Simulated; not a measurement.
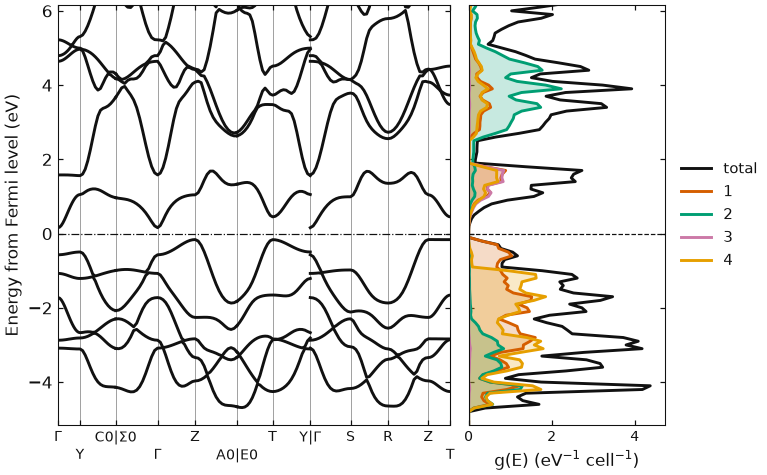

Band structure and density of states. Energies are counted from the Fermi level. The partial curves are projected on Löwdin-orthogonalised atomic shells.

System: SnSeS, space group Amm2, 3 atoms in the cell.

Computed with an electronic-structure code: DFT PBE, scalar-relativistic, plane waves, PAW, no spin polarisation, 10×10×10 k mesh, 420 eV cutoff, Gaussian smearing of 0.02 eV.

**Assign each number in the legend. The candidates: S 3p, Se 4p, Sn 5p, Sn 5s.**

1 is Se 4p; 2 is Sn 5p; 3 is Sn 5s; 4 is S 3p.

**What does the band structure say about the gap?**

The bands leave a gap. The gap along this path is 0.32 eV and indirect, from the valence-band top at Z to the conduction-band bottom at Γ; the smallest direct gap is 0.61 eV, at T.

The structure is an invented one, so it need not be a known or stable phase.

Run time: the PBE single point behind this (3 atoms in its input) took 1.7 min on one thread of Intel Xeon 6975P-C (Granite Rapids), with a peak memory of 1 GiB. The host was shared with other jobs. The program was a development build.
